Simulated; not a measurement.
System: GaAs.

Computed with an electronic-structure code: relaxed lattice of one prototype by several density functionals, zero stress, symmetry kept, spin-unpolarised plane waves.

prototype zincblende; atoms in cell 2; periodic directions 3.

Describe the result: the volume per atom by functional. The cases: HSE06; r2SCAN; LDA; PBEsol; PBE.

The least value, 21.984 Å³, is that of LDA, and the largest, 23.685 Å³, that of PBE.

```
functional  volume per atom (Å³)  lattice constant a (Å)
     HSE06                22.936                   5.682
    r2SCAN                22.739                   5.666
       LDA                21.984                   5.603
    PBEsol                22.635                   5.658
       PBE                23.685                   5.744
```

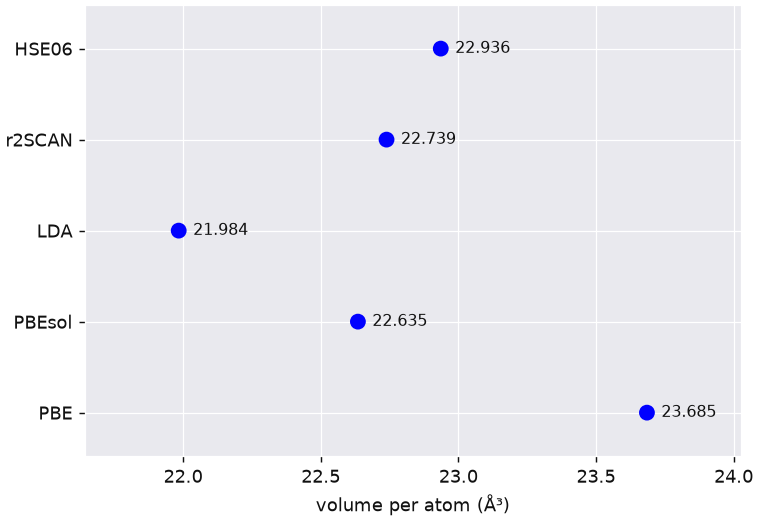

Run times: 5 timed runs behind this (inputs of 2 atoms) took 2.7 to 46 s of wall time each (median 3.4 s), on 4 threads of Arm Neoverse V1. The hosts were shared, and the program was a development build.
